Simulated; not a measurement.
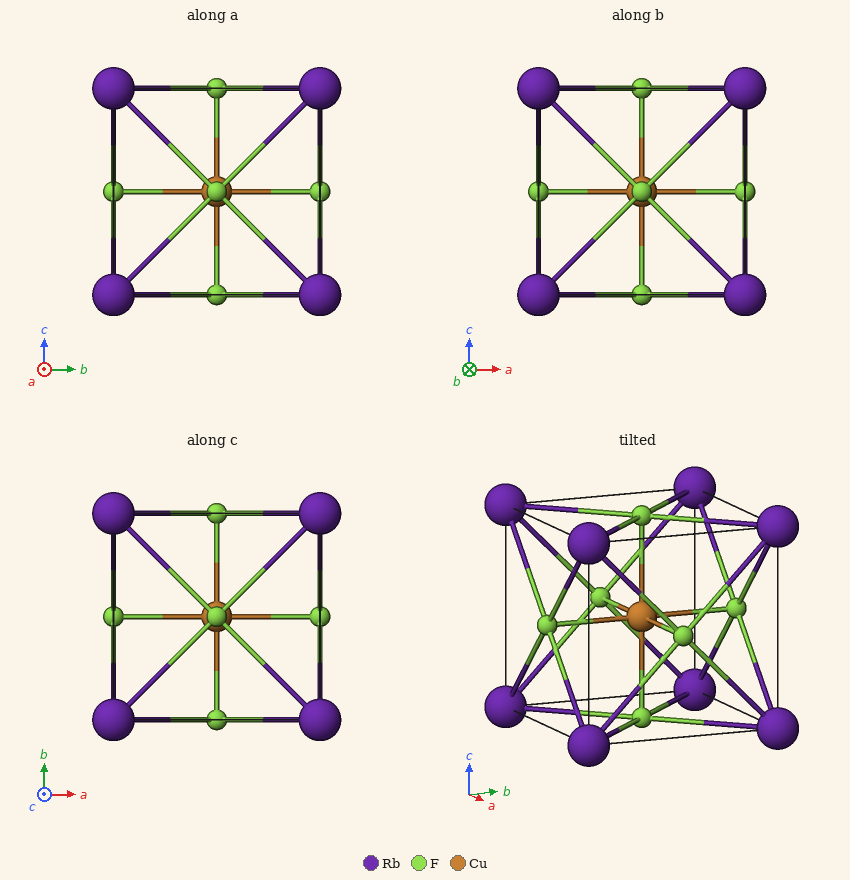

Drawn in the ball-and-stick manner and seen along the a axis, along the b axis, along the c axis and slightly off an axis. The edges of the conventional unit cell are marked.

Lattice parameters: a = 4.2118 Å, b = 4.2118 Å, c = 4.2118 Å, α = 90.000°, β = 90.000°, γ = 90.000°.

From the views, write a CIF in P1 with every atom of the cell.

```cif
data_structure
_symmetry_space_group_name_H-M 'P 1'
_symmetry_Int_Tables_number 1
_cell_length_a 4.2118
_cell_length_b 4.2118
_cell_length_c 4.2118
_cell_angle_alpha 90.000
_cell_angle_beta 90.000
_cell_angle_gamma 90.000
_cell_volume 74.71
loop_
_atom_site_label
_atom_site_type_symbol
_atom_site_fract_x
_atom_site_fract_y
_atom_site_fract_z
_atom_site_occupancy
Rb1 Rb 0.0000 0.0000 0.0000 1
F1 F 0.5000 0.5000 0.0000 1
F2 F 0.0000 0.5000 0.5000 1
F3 F 0.5000 0.0000 0.5000 1
Cu1 Cu 0.5000 0.5000 0.5000 1
```

The structure is a generated cell, made by putting these elements into a known structure type (the compound may or may not exist in this form); no relaxation was done. It was run through an electronic-structure code as a DFT input.

At this level of theory the cell isn't at rest (stretched, at -5 GPa), so its distances can differ from those at equilibrium, the more so the softer the solid.

The run behind this (5 atoms in its input) took 1.8 min on 2 threads (processor not recorded). The program was a development build.
